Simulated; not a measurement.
# TaN/BP/HfB2: conductance for both polarities, part 2 of 6

Both polarities of the barrier in TaN/BP/HfB2, relaxed and compared. The lower electrode is TaN rock salt(111), the upper one HfB2 AlB2(0001); the barrier is BP zinc blende(111) (whole bilayers). In the first transport cell, after relaxation, the nearest pair of electrode and barrier is Ta–P at 2.54 Å, along the normal, at the lower face and Hf–B at 2.43 Å, along the normal, at the upper one. All share a net of side 3.171 Å, which strains the lower electrode by +1.5 %, the upper one by +0.7 % and the barrier by -1.4 %, against typed lattice constants near PBE's. The first steps treat the bulk electrodes alone.

PBE DFT, plane waves, PAW files (the session's first sound run).

So far: The structure; Layer spacing of the electrode, 6 atoms, electrode TaN rock salt(111).

### Step 3. The strained electrode, 3 atoms, electrode HfB2 AlB2(0001)

System of this step: HfB2. Symmetry: P6/mmm, No. 191, hexagonal system. The conventional cell has a = 3.171 Å, b = 3.171 Å, c = 3.474 Å, α = 90.00°, β = 90.00°, γ = 120.00°. Nearest to Hf lie 12 B at 2.52 Å. Nearest to B lie 3 B at 1.83 Å and 6 Hf at 2.52 Å. Farther neighbours are not listed.

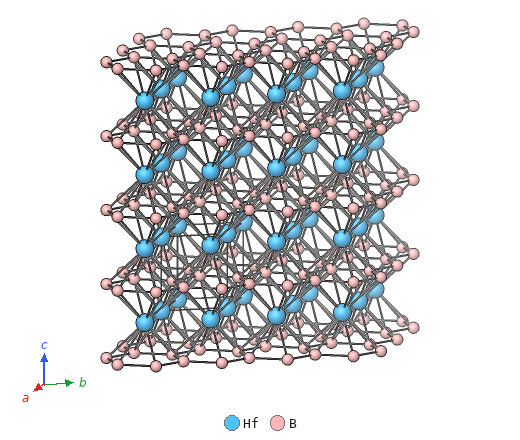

The cell of this step (hafnium blue, boron pink). 2×3×3 cells are drawn. Some periodic images of atoms are drawn too.

The electrode is held to the junction's net and relaxed along the normal; its spacing is used for the ideal lead layers.

Contents of input.yaml:

```yaml
crystal:
  lattice:
    - [3.171, 0.0, 0.0]
    - [-1.5855, 2.7461665554, 0.0]
    - [0.0, 0.0, 3.4737133333]
  atoms:
    - { symbol: Hf, position: [0.0, 0.0, 0.0] }
    - { symbol: B, position: [0.3333333333, 0.6666666667, 0.5] }
    - { symbol: B, position: [0.6666666667, 0.3333333333, 0.5] }
kpoints:
  mp_grid: { grid: [12, 12, 9] }
scf:
  occupations: { method: fermi_dirac, width: 0.1 }
  max_iter: 150
hamiltonian:
  xc: pbe
relax:
  f_tol: 0.01
  max_steps: 40
  cell: { fix: [a, b, angles] }
```

Started as:

```console
> dft run input.yaml --threads 4 --pin off --max-ram 12288MiB --backend cpu --events-out ev --progress --plain --runs-dir out
```

Numbers of over 12 decimals in the logs are rounded to 6 here.

The log of the run:

```text
[...]
Crystal: 3 atoms, lattice volume = 30.249 Å³
Basis set: ecut = 420 eV, 575 PW (Γ), exchange–correlation on 48×48×48 points (8 copies of the dense FFT grid, shifted against one another)
Bands: 20, of which v1, the nominal top of the filled ones, is band 16 counted from 1 (15 counted from 0)
Symmetry: 24 space group operations
[...]
k-points: 95 of 1296
[...]
SCF iter   1: F=—  HF=-16036.214520 eV  |F-HF|=—  |Δ(HF+E_count)|=         —  Δρ=1.90e-3  dr2=1.67e-3  ethr=1.77e-3  ⟨swp⟩=3.9  Hψ=7376  notcnv=0
[...]
SCF iter   6: F=-16036.214037 eV  HF=-16036.214037 eV  |F-HF|=3.63e-9  |Δ(HF+E_count)|=   2.66e-9  Δρ=3.46e-6  dr2=4.47e-9  ethr=1.69e-10  ⟨swp⟩=2.9  Hψ=7523  notcnv=0
SCF 1 converged in 6 iterations: F = -16036.214037 eV  dr2 = 4.47e-9
[...]
relax step   1: F+E_penalty+E_count = -16036.21403726 eV  Δ(F+E_penalty+E_count) = +0.000e0 eV  max|allowed force component| = 3.506e-31 eV/Å  Δτ_max = 0.0000 Å  P = -3.263 GPa  Ω = 30.249 Å³  fix = [a, b, alpha, beta, gamma]  reactions: a -4.846, b -4.846 GPa  (6 SCF iters, dr2 threshold 1.00e-7 eV, accepted)
Crystal: 3 atoms, lattice volume = 30.237 Å³
[...]
SCF iter   3: F=-16036.214051 eV  HF=-16036.214051 eV  |F-HF|=4.29e-9  |Δ(HF+E_count)|=   3.51e-8  Δρ=9.38e-6  dr2=1.15e-8  ethr=7.39e-11  ⟨swp⟩=4.6  Hψ=7159  notcnv=0
SCF 2 converged in 3 iterations: F = -16036.214051 eV  dr2 = 1.15e-8
relax step   2: F+E_penalty+E_count = -16036.21405137 eV  Δ(F+E_penalty+E_count) = -1.411e-5 eV  max|allowed force component| = 2.961e-16 eV/Å  Δτ_max = 0.0000 Å  P = -3.175 GPa  Ω = 30.237 Å³  energy of the carried Pulay correction = +1.334e-5 eV  fix = [a, b, alpha, beta, gamma]  reactions: a -4.800, b -4.800 GPa  (3 SCF iters, dr2 threshold 2.36e-8 eV, accepted)
Crystal: 3 atoms, lattice volume = 30.243 Å³
[...]
SCF iter   2: F=-16036.214047 eV  HF=-16036.214047 eV  |F-HF|=1.05e-8  |Δ(HF+E_count)|=   1.95e-5  Δρ=4.52e-6  dr2=1.03e-8  ethr=4.57e-11  ⟨swp⟩=3.2  Hψ=8519  notcnv=0
SCF 3 converged in 2 iterations: F = -16036.214047 eV  dr2 = 1.03e-8
relax step   3: F+E_penalty+E_count = -16036.21404677 eV  Δ(F+E_penalty+E_count) = +4.606e-6 eV  max|allowed force component| = 1.789e-16 eV/Å  Δτ_max = 0.0000 Å  P = -3.214 GPa  Ω = 30.243 Å³  energy of the carried Pulay correction = +7.469e-6 eV  fix = [a, b, alpha, beta, gamma]  reactions: a -4.821, b -4.821 GPa  (2 SCF iters, dr2 threshold 1.46e-8 eV, accepted)
[...]
SCF iter   4: F=-16036.214036 eV  HF=-16036.214036 eV  |F-HF|=0.00e0  |Δ(HF+E_count)|=  1.46e-11  Δρ=2.17e-7  dr2=4.09e-12  ethr=1.00e-12  ⟨swp⟩=5.7  Hψ=9007  notcnv=0
SCF 4 converged in 4 iterations: F = -16036.214036 eV  dr2 = 4.09e-12
relax step   4: F+E_penalty+E_count = -16036.21403628 eV  Δ(F+E_penalty+E_count) = +1.048e-5 eV  max|allowed force component| = 1.665e-16 eV/Å  Δτ_max = 0.0000 Å  P = -3.214 GPa  Ω = 30.243 Å³  fix = [a, b, alpha, beta, gamma]  reactions: a -4.820, b -4.820 GPa  stress off target by 3.62e-4 GPa on what of the cell is left free  SCF on the basis re-selected at this cell (its energy is not comparable with the rows above)  (4 SCF iters)
[...]
SCF converged after 4 iterations
Free energy (F): -16036.214036 eV
[...]
Internal energy: -16036.206162 eV  (E = F + TS)
E sigma→0 (E₀):  -16036.210099 eV
Entropy (-TS):   -0.007874 eV (-2.625 meV/atom)
Fermi energy:    20.219723 eV
[...]
--- Stress (GPa, compression-positive) ---
       -4.820351       0.000000       0.000000
       -0.000000      -4.820351       0.000000
        0.000000       0.000000      -0.000362
  P = ⅓ Tr σ = -3.2137 GPa (-32.137 kbar)
--- Relaxed structure (3 steps of the walk, 3 accepted, 1 SCFs on fresh bases) ---
[...]
cell:  # Å, volume = 30.2427 Å³
    - [3.171000, 0, 0.0]
    - [-1.585500, 2.746167, 0.0]
    - [0.0, 0.0, 3.472942]
  atoms:
    - { symbol: Hf, position: [0, 0, 0.0] }
    - { symbol: B, position: [0.333333, 0.666667, 0.5] }
    - { symbol: B, position: [0.666667, 0.333333, 0.5] }
```

It took 3.3 s on 4 threads of Arm Neoverse V1, shared host; peak memory 0.37 GiB; 11 s of CPU time.

Little changed from the start: no atom moved by 0.005 Å and no cell edge by 0.1 %.

Numbers from this step:

| Quantity | Value |
| --- | --- |
| free energy | -16036.2140 eV |
| Fermi energy | 20.22 eV |
| pressure | -3.214 GPa |

### Step 4. Relaxation, box 39.1 Å, polarity P face on the lower electrode

System of this step: TaN/BP/HfB2. The cell holds 18 atoms: 2 N, 2 Ta, 4 P, 8 B and 2 Hf. Its edges and angles: a = 3.171 Å, b = 3.171 Å, c = 39.083 Å, α = 90.0°, β = 90.0°, γ = 120.0°. Vacuum lies along c.

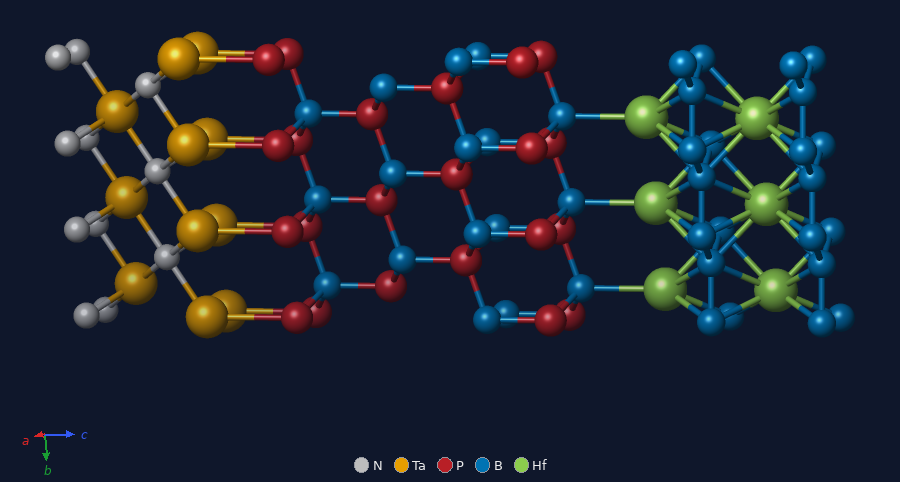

The cell of this step (nitrogen light grey, tantalum orange, phosphorus red, boron blue, hafnium green). Bonds to atoms that aren't drawn are left out. 1×3×1 cells are drawn. Some periodic images of atoms are drawn too.

Tunnelling depends exponentially on distance, so the interfaces are relaxed first. A short slab in vacuum serves: only the barrier and the layers next to it are taken over, and later cells can add or drop layers in the barrier's middle. The dipole correction removes the field that unlike faces would set up across the vacuum.

Contents of input.yaml:

```yaml
crystal:
  lattice:
    - [3.171, 0.0, 0.0]
    - [-1.5855, 2.7461665554, 0.0]
    - [0.0, 0.0, 39.0829560254]
  atoms:
    - { symbol: "N", position: [0.0, 0.0, 0.2046928076] }
    - { symbol: Ta, position: [0.33333333, 0.66666667, 0.2370065413] }
    - { symbol: "N", position: [0.66666667, 0.33333333, 0.2693202749] }
    - { symbol: Ta, position: [0.0, 0.0, 0.3016340086] }
    - { symbol: P, position: [0.0, 0.0, 0.3737882233] }
    - { symbol: B, position: [0.33333333, 0.66666667, 0.3907612669] }
    - { symbol: P, position: [0.33333333, 0.66666667, 0.4416803978] }
    - { symbol: B, position: [0.66666667, 0.33333333, 0.4586534414] }
    - { symbol: P, position: [0.66666667, 0.33333333, 0.5095725723] }
    - { symbol: B, position: [0.0, 0.0, 0.526545616] }
    - { symbol: P, position: [0.0, 0.0, 0.5774647469] }
    - { symbol: B, position: [0.33333333, 0.66666667, 0.5944377905] }
    - { symbol: Hf, position: [0.33333333, 0.66666667, 0.661986417] }
    - { symbol: B, position: [0.66666667, 0.33333333, 0.7064266755] }
    - { symbol: B, position: [0.0, 0.0, 0.7064266755] }
    - { symbol: Hf, position: [0.33333333, 0.66666667, 0.7508669339] }
    - { symbol: B, position: [0.66666667, 0.33333333, 0.7953071924] }
    - { symbol: B, position: [0.0, 0.0, 0.7953071924] }
kpoints:
  mp_grid: { grid: [8, 8, 1] }
scf:
  occupations: { method: fermi_dirac, width: 0.1 }
  max_iter: 150
hamiltonian:
  xc: pbe
efield:
  axis: 3
  dipole_correction: true
relax:
  f_tol: 0.04
  max_steps: 90
output:
  forces: true
```

The log of the run:

```text
[...]
Crystal: 18 atoms, lattice volume = 340.338 Å³
Basis set: ecut = 420 eV, 6647 PW (Γ), exchange–correlation on 48×48×540 points (8 copies of the dense FFT grid, shifted against one another)
Bands: 84, of which v1, the nominal top of the filled ones, is band 66 counted from 1 (65 counted from 0)
Symmetry: 6 space group operations
[...]
k-points: 10 of 64 (time reversal used)
[...]
SCF iter   1: F=—  HF=-56351.494629 eV  |F-HF|=—  |Δ(HF+E_count)|=         —  Δρ=9.05e-3  dr2=2.74e1  ethr=1.77e-3  p=0.071 e·Å  D=3.78e-2 V/Å  ΔV_dip=-1.48 eV  dr2_dipole=2.52e1  V_vac-E_F(+/−)=6.05/7.52 eV  ⟨swp⟩=8.2  Hψ=4325  notcnv=0  defer=18
efield: sawtooth ramp at fractional position 0.9500 (placed from the atoms, in the widest stretch of the axis that holds none; the zero of the levels goes with the place), width 0.1000; the density the first Hamiltonian is built on has a dipole p = 0.071 e·Å; the dipole correction subtracts the counter field D = 3.78e-2 V/Å, which shifts the + side's vacuum level by -1.48 eV against the − side's; the planar-averaged density in the ramp window peaks in size at 1.1e-4 e/Å³
[...]
SCF iter   2: F=—  HF=-56351.319664 eV  |F-HF|=—  |Δ(HF+E_count)|=   1.75e-1  Δρ=5.78e-3  dr2=3.11e0  ethr=1.77e-3  p=0.073 e·Å  D=3.89e-2 V/Å  ΔV_dip=-1.52 eV  dr2_dipole=9.24e-2  V_vac-E_F(+/−)=6.18/7.70 eV  ⟨swp⟩=2.4  Hψ=1092  notcnv=0  defer=43
[...]
SCF iter   7: F=-56351.245198 eV  HF=-56351.245211 eV  |F-HF|=1.27e-5  |Δ(HF+E_count)|=   2.40e-6  Δρ=3.68e-5  dr2=1.74e-5  ethr=3.03e-8  p=0.071 e·Å  D=3.77e-2 V/Å  ΔV_dip=-1.47 eV  dr2_dipole=3.22e-7  V_vac-E_F(+/−)=6.21/7.68 eV  ⟨swp⟩=3.7  Hψ=3534  notcnv=0
SCF 1 converged in 7 iterations: F = -56351.245198 eV  dr2 = 1.74e-5
[...]
relax step   1: F+E_penalty+E_count = -56351.24519829 eV  Δ(F+E_penalty+E_count) = +0.000e0 eV  max|allowed force component| = 4.869e0 eV/Å  Δτ_max = 0.0000 Å  (7 SCF iters, dr2 threshold 4.00e-5 eV, accepted)
[...]
SCF iter   1: F=—  HF=-56352.586846 eV  |F-HF|=—  |Δ(HF+E_count)|=         —  Δρ=1.33e-2  dr2=1.71e0  ethr=1.29e-3  p=0.071 e·Å  D=3.77e-2 V/Å  ΔV_dip=-1.47 eV  dr2_dipole=6.71e-1  V_vac-E_F(+/−)=6.16/7.63 eV  ⟨swp⟩=1.7  Hψ=3263  notcnv=0  defer=49
efield: sawtooth ramp at fractional position 0.9500 (handed on by an earlier solve), width 0.1000; the density the first Hamiltonian is built on has a dipole p = 0.071 e·Å; the dipole correction subtracts the counter field D = 3.77e-2 V/Å, which shifts the + side's vacuum level by -1.47 eV against the − side's; the planar-averaged density in the ramp window peaks in size at 5.6e-6 e/Å³
[...]
SCF iter   2: F=—  HF=-56352.732146 eV  |F-HF|=—  |Δ(HF+E_count)|=   1.45e-1  Δρ=1.85e-2  dr2=6.58e0  ethr=1.29e-3  p=-0.071 e·Å  D=-3.77e-2 V/Å  ΔV_dip=1.47 eV  dr2_dipole=5.20e0  V_vac-E_F(+/−)=6.14/4.66 eV  ⟨swp⟩=5.1  Hψ=2208  notcnv=0  defer=50  recentre
[...]
SCF iter   8: F=-56352.338033 eV  HF=-56352.338089 eV  |F-HF|=5.56e-5  |Δ(HF+E_count)|=   9.34e-6  Δρ=2.08e-5  dr2=2.75e-5  ethr=7.58e-8  p=-0.002 e·Å  D=-1.01e-3 V/Å  ΔV_dip=0.04 eV  dr2_dipole=2.90e-5  V_vac-E_F(+/−)=6.08/6.04 eV  ⟨swp⟩=3.8  Hψ=3384  notcnv=0
SCF 2 converged in 8 iterations: F = -56352.338033 eV  dr2 = 2.75e-5
relax step   2: F+E_penalty+E_count = -56352.33803321 eV  Δ(F+E_penalty+E_count) = -1.093e0 eV  max|allowed force component| = 1.180e0 eV/Å  Δτ_max = 0.1960 Å  (8 SCF iters, dr2 threshold 1.00e-4 eV, accepted)
SCF iter   1: F=—  HF=-56352.682390 eV  |F-HF|=—  |Δ(HF+E_count)|=         —  Δρ=1.10e-2  dr2=5.37e0  ethr=3.10e-3  p=-0.002 e·Å  D=-1.01e-3 V/Å  ΔV_dip=0.04 eV  dr2_dipole=5.16e0  V_vac-E_F(+/−)=6.11/6.07 eV  ⟨swp⟩=5.1  Hψ=2238  notcnv=0  defer=27
[...]
SCF iter   7: F=-56352.526542 eV  HF=-56352.526567 eV  |F-HF|=2.41e-5  |Δ(HF+E_count)|=   6.49e-6  Δρ=3.84e-5  dr2=1.84e-5  ethr=6.60e-8  p=-0.010 e·Å  D=-5.15e-3 V/Å  ΔV_dip=0.20 eV  dr2_dipole=1.17e-5  V_vac-E_F(+/−)=6.01/5.81 eV  ⟨swp⟩=3.6  Hψ=3493  notcnv=0
SCF 3 converged in 7 iterations: F = -56352.526542 eV  dr2 = 1.84e-5
relax step   3: F+E_penalty+E_count = -56352.52654239 eV  Δ(F+E_penalty+E_count) = -1.885e-1 eV  max|allowed force component| = 2.647e-1 eV/Å  Δτ_max = 0.1944 Å  (7 SCF iters, dr2 threshold 8.71e-5 eV, accepted)
[...]
relax step   4: F+E_penalty+E_count = -56352.61902915 eV  Δ(F+E_penalty+E_count) = -9.249e-2 eV  max|allowed force component| = 3.450e-1 eV/Å  Δτ_max = 0.1955 Å  (9 SCF iters, dr2 threshold 4.38e-6 eV, accepted)
[...]
relax step   5: F+E_penalty+E_count = -56352.62504768 eV  Δ(F+E_penalty+E_count) = -6.019e-3 eV  max|allowed force component| = 3.760e-1 eV/Å  Δτ_max = 0.0608 Å  (8 SCF iters, dr2 threshold 7.44e-6 eV, accepted)
[...]
relax step   6: F+E_penalty+E_count = -56352.63419180 eV  Δ(F+E_penalty+E_count) = -9.144e-3 eV  max|allowed force component| = 2.229e-2 eV/Å  Δτ_max = 0.0313 Å  (5 SCF iters, dr2 threshold 1.00e-4 eV, accepted)
[...]
SCF iter   4: F=-56352.634196 eV  HF=-56352.634196 eV  |F-HF|=4.93e-8  |Δ(HF+E_count)|=   4.26e-8  Δρ=3.57e-6  dr2=9.06e-8  ethr=7.58e-11  p=-0.008 e·Å  D=-4.03e-3 V/Å  ΔV_dip=0.16 eV  dr2_dipole=1.05e-8  V_vac-E_F(+/−)=6.01/5.85 eV  ⟨swp⟩=4.2  Hψ=3898  notcnv=0
SCF 7 converged in 4 iterations: F = -56352.634196 eV  dr2 = 9.06e-8
relax step   7: F+E_penalty+E_count = -56352.63419643 eV  Δ(F+E_penalty+E_count) = -4.636e-6 eV  max|allowed force component| = 2.180e-2 eV/Å  Δτ_max = 0.0000 Å  (4 SCF iters, accepted)
SCF converged after 4 iterations
Free energy (F): -56352.634196 eV
[...]
Internal energy: -56352.410507 eV  (E = F + TS)
E sigma→0 (E₀):  -56352.522352 eV
Entropy (-TS):   -0.223690 eV (-12.427 meV/atom)
Fermi energy:    6.036708 eV
Dipole field:    D = -0.003928 V/Å  (p = -0.007387 e·Å, saw-weighted, corrected)
Work function:   Φ+ = 6.0101 eV   Φ− = 5.8567 eV
Levels:          The Fermi level and band energies are counted from a zero that moves with the ramp; work functions are not
[...]
--- Forces (eV/Å), atoms counted from 1 ---
  atom   1  N      0.00000000     0.00000000    -0.00087890
  atom   2  Ta     0.00000000     0.00000000    -0.00175322
  atom   3  N      0.00000000    -0.00000000     0.00441461
  atom   4  Ta    -0.00000000     0.00000000    -0.00682867
  atom   5  P      0.00000000    -0.00000000    -0.00555048
  atom   6  B      0.00000000     0.00000000     0.01485733
  atom   7  P      0.00000000    -0.00000000    -0.00586035
  atom   8  B      0.00000000     0.00000000     0.01301397
  atom   9  P     -0.00000000    -0.00000000     0.00298631
  atom  10  B      0.00000000     0.00000000    -0.01144087
  atom  11  P      0.00000000    -0.00000000     0.01746099
  atom  12  B      0.00000000     0.00000000    -0.02179929
  atom  13  Hf     0.00000000     0.00000000     0.00524553
  atom  14  B      0.00000000    -0.00000000     0.00059196
  atom  15  B      0.00000000     0.00000000    -0.00110300
  atom  16  Hf    -0.00000000     0.00000000    -0.00131628
  atom  17  B      0.00000000    -0.00000000    -0.00093307
  atom  18  B     -0.00000000     0.00000000    -0.00116541
  max |Σ_I F_I| component: 5.88e-5 eV/Å
--- Relaxed structure (7 steps of the walk, 7 accepted, 0 SCFs on fresh bases) ---
  F+E_penalty+E_count = -56352.63419643 eV   max|allowed force component| = 2.180e-2 eV/Å
  atoms:
    - { symbol: N, position: [2.8589099575171324e-17, -1.8046835067149595e-17, 0.220256] }
    - { symbol: Ta, position: [0.333333, 0.666667, 0.243086] }
    - { symbol: N, position: [0.666667, 0.333333, 0.277482] }
    - { symbol: Ta, position: [2.1534701171990925e-17, -1.8046835067146566e-17, 0.309464] }
    - { symbol: P, position: [1.5098509542311104e-17, -1.804683506714634e-17, 0.374563] }
    - { symbol: B, position: [0.333333, 0.666667, 0.392783] }
    - { symbol: P, position: [0.333333, 0.666667, 0.443133] }
    - { symbol: B, position: [0.666667, 0.333333, 0.460195] }
    - { symbol: P, position: [0.666667, 0.333333, 0.510881] }
    - { symbol: B, position: [1.496927538940286e-17, -1.8046835067146344e-17, 0.527179] }
    - { symbol: P, position: [1.5757257949286487e-17, -1.8046835067146344e-17, 0.578962] }
    - { symbol: B, position: [0.333333, 0.666667, 0.592818] }
    - { symbol: Hf, position: [0.333333, 0.666667, 0.655023] }
    - { symbol: B, position: [0.666667, 0.333333, 0.699450] }
    - { symbol: B, position: [7.911624945312805e-18, -1.8046835067146363e-17, 0.699323] }
    - { symbol: Hf, position: [0.333333, 0.666667, 0.744834] }
    - { symbol: B, position: [0.666667, 0.333333, 0.786222] }
    - { symbol: B, position: [6.105577300778232e-18, -1.804683506714635e-17, 0.786224] }
```

The job ended after 50 s (4 threads; peak memory 1 GiB; 3.2 min of CPU time).

Relaxation path:

```
step  energy less that of the first step (eV)  largest force component (eV/Å)
   1                                   0.0000                          4.8686
   2                                  -1.0928                          1.1802
   3                                  -1.2813                          0.2647
   4                                  -1.3738                          0.3450
   5                                  -1.3799                          0.3760
   6                                  -1.3890                          0.0223
   7                                  -1.3890                          0.0218
```

The run keeps the 6 symmetry operations that it works with, so distortions that break them were not tested.

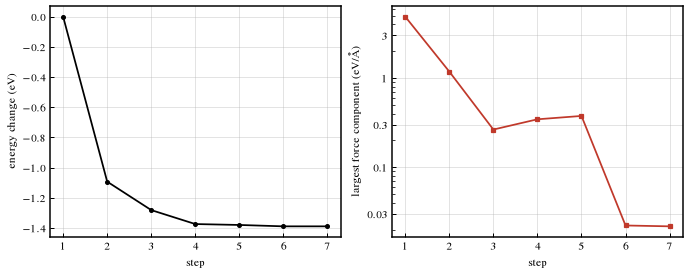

Energy and largest force along the relaxation.

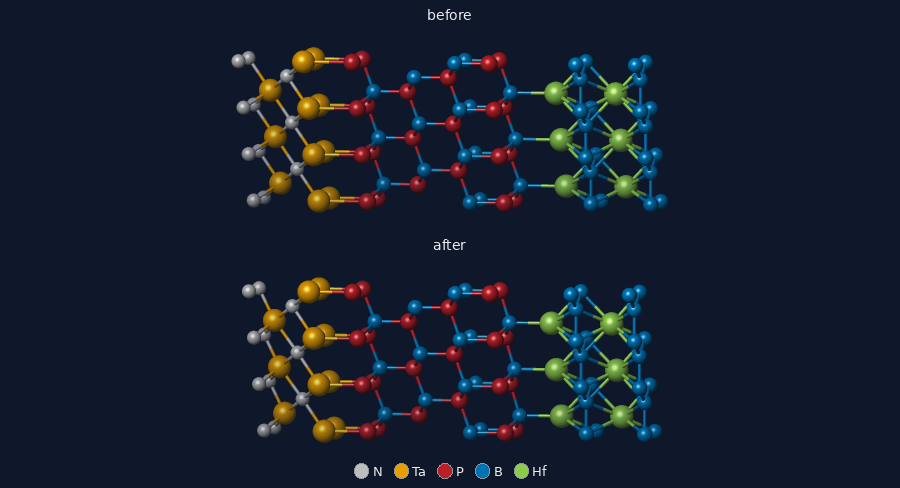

Before and after, at one scale. Bonds to atoms that aren't drawn are left out.

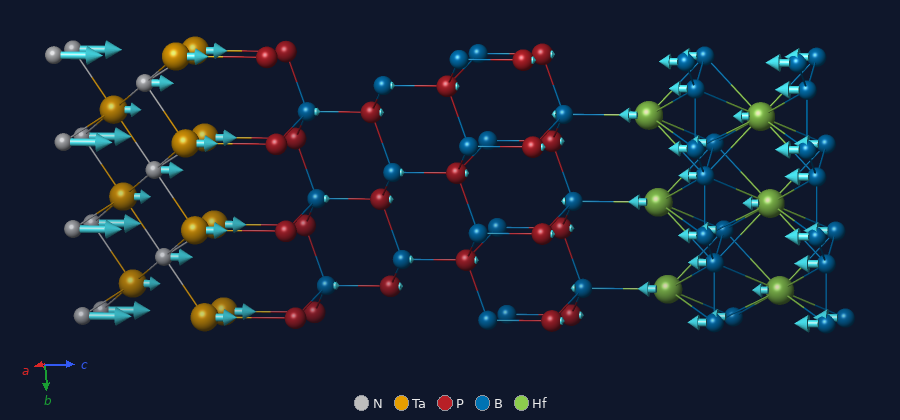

Displacements in the relaxation, exaggerated; the longest in the cell stands for 0.61 Å. Bonds to atoms that aren't drawn are left out. 1×3×1 cells are drawn. Some periodic images of atoms are drawn too.

The atoms that moved most (Å):

```
atom     dx     dy      dz  length
  N1  0.000  0.000   0.608   0.608
 B17  0.000  0.000  -0.355   0.355
 B18  0.000  0.000  -0.355   0.355
  N3  0.000  0.000   0.319   0.319
 Ta4  0.000  0.000   0.306   0.306
 B15  0.000  0.000  -0.278   0.278
 B14  0.000  0.000  -0.273   0.273
Hf13  0.000  0.000  -0.272   0.272
```

Numbers from this step:

```yaml
free_energy: -56352.6342 eV
fermi_energy: 6.037 eV
work_function_upper_face: 6.010 eV
work_function_lower_face: 5.857 eV
dipole_moment: -0.007387 e·Å
dipole_field: -0.003928 V/Å
```

The largest force component on a free atom ends at 0.022 eV/Å. The work functions of the outer faces are 5.86 and 6.01 eV.

(Part 2 of 6 ends here.)

[Logs are printed without paths, hosts, clocks, repeated set-up lines and the standing remarks that a program may print on its own settings, such as how far it seeks lower states.]

[Hosts, paths, dates, database ids (printed as entryN), source tags and the programs' standing remarks are cut or masked in the printed files.]
